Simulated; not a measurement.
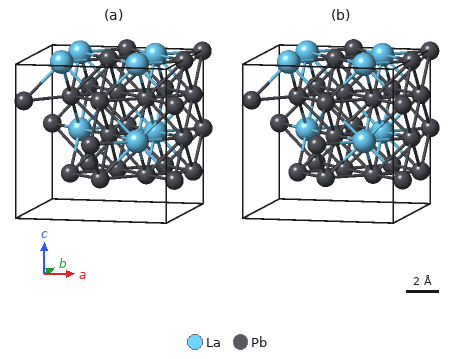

The structure of a defect cell of composition La7Pb24 before (left) and after (right) a relaxation, at one scale.

A ball-and-stick model of the cell of the calculation (origin shifted), seen slightly off an axis.

Atoms near the defect were shaken at random by about 0.05 Å in each direction, so part of the fall in energy undoes that.

All numbers below come from DFT PBE, scalar-relativistic, plane waves, PAW. Set-up: plane-wave cutoff 420 eV; k-point mesh 2 × 2 × 2; occupations gaussian; smearing width 0.05 eV; mesh shifted by (0.5, 0.5, 0.5); no spin polarisation; atoms relaxed in a fixed cell; force threshold 0.03 eV/Å; at most 40 steps.

Q: Describe what moved and what it gained.

A: The atom that moves furthest is a Pb atom (0.16 Å along [−2 −3 −2]). By element the largest moves are Pb 0.16 Å, La 0.01 Å. The lattice vectors keep their values. Near-neighbour distances that change, for instance: Pb–Pb 3.681 → 3.438 Å, Pb–Pb 3.646 → 3.466 Å, Pb–Pb 3.611 → 3.461 Å, La–Pb 3.448 → 3.590 Å. Over 8 geometry steps the energy falls by 0.207 eV per cell of the calculation. Largest force component: 0.34 eV/Å at the start, 0.0074 eV/Å at the end.

Run time: the PBE relaxation behind this (31 atoms in its input) needed 3.9 min on 8 threads of Arm Neoverse V2, with a peak memory of 4.4 GiB. Command: `dft run input.yaml --threads 8 --pin off --max-ram 14336MiB --backend cpu --events-out ev --progress --plain --runs-dir out`. The host was shared with other jobs. The program was a development build.
